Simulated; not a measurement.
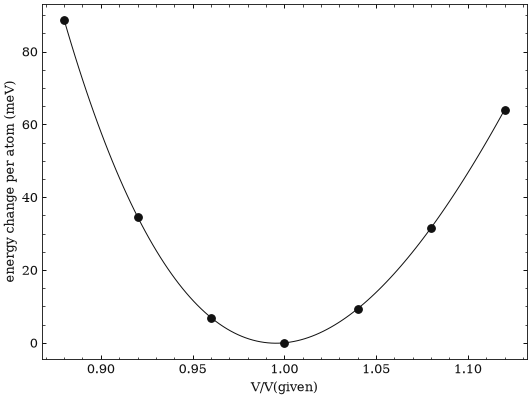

The figure shows the energy change per atom against V/V(given) for Ni, space group Pm-3m (No. 221).

Cell as given: a = 2.367 Å, b = 2.367 Å, c = 2.367 Å, α = 90.00°, β = 90.00°, γ = 90.00°; 1 atom.

Method: plane-wave DFT, scalar-relativistic PAW made under PBE with cores redone for the functional, no dispersion; the given relaxed cell is scaled uniformly, energy at zero smearing counts from the unscaled cell, pressure at the given Fermi-Dirac smearing is positive in compression. Level: BLYP, no spin polarisation.

wave cutoff 420 eV; smearing width 0.1 eV; k mesh 15×15×15.

V(given) is 13.26 Å³/atom.

The numbers behind the figure:

| V/V(given) | energy change per atom (meV) |
| --- | --- |
| 0.88 | 88.69 |
| 0.92 | 34.67 |
| 0.96 | 6.95 |
| 1.00 | 0.00 |
| 1.04 | 9.40 |
| 1.08 | 31.65 |
| 1.12 | 63.99 |

Note: held non-magnetic: a magnetic state may lie lower.

Cost: 7 timed runs behind this (BLYP equation of state) needed 0.7 to 1.1 s of wall time each (median 0.9 s), on 2 threads of Arm Neoverse V2. The hosts were shared, so the times are rough. The program was a development build.
